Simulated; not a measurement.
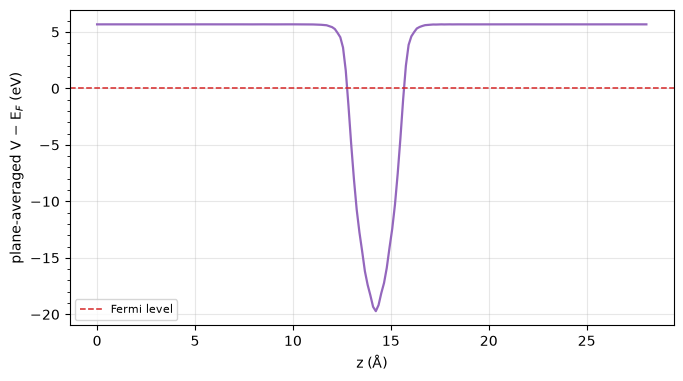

SiO2. Plane average of the electrostatic potential (local pseudopotential plus Hartree) felt by an electron across the slab.

A structure generated by program, which may or may not match a known phase.

These are results of DFT PBE, scalar-relativistic, plane waves, PAW, not measurements.

Core electrons are frozen (PAW), and the valence fields are smoothed inside the atomic spheres.

### How far above the Fermi level of the calculation is the vacuum level?

5.7 eV. The slab has a gap, so the Fermi level lies inside it and this isn't a work function in the metallic sense.

### What are the slab's thickness and the vacuum gap?

The outermost nuclei are 1.8 Å apart, in 3 atomic planes; the empty part of the cell is 26.4 Å wide.

Time and hardware: the PBE cell relaxation behind this (9 atoms in its input) took 1.9 min (wall time) on one thread of Arm Neoverse N1, with a peak memory of 0.67 GiB. The host was shared with other jobs. The program was a development build.
